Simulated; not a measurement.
System: ZrTiO₄.

Computed with an electronic-structure code: relaxed lattice of one prototype by several density functionals, zero stress, symmetry kept, spin-unpolarised plane waves.

| setting | value |
| --- | --- |
| prototype | tetragonal host |
| atoms in cell | 6 |
| periodic directions | 3 |

What does the calculation give for the volume per atom by functional? The cases: r2SCAN; PBEsol; PBE.

PBEsol gives 10.392 Å³, r2SCAN 10.575 Å³ and PBE 10.863 Å³.

```
functional  volume per atom (Å³)  lattice constant a (Å)  lattice constant c (Å)
    r2SCAN                10.575                   3.490                   5.208
    PBEsol                10.392                   3.479                   5.152
       PBE                10.863                   3.513                   5.282
```

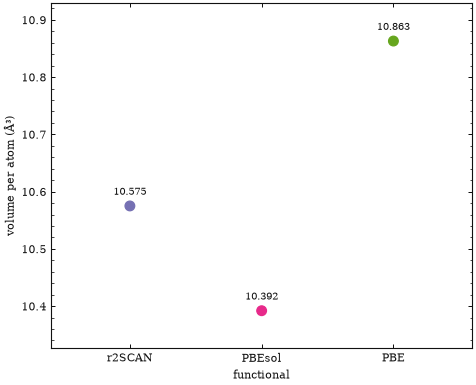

Wall times with 6 atoms in the input: PBEsol relaxation, 13 s; PBE relaxation, 14 s; r2SCAN relaxation, 21 s. They ran on 4 threads of Arm Neoverse V2. The times give a sense of scale, and aren't a controlled comparison. The machines were shared, and the program was a development build.
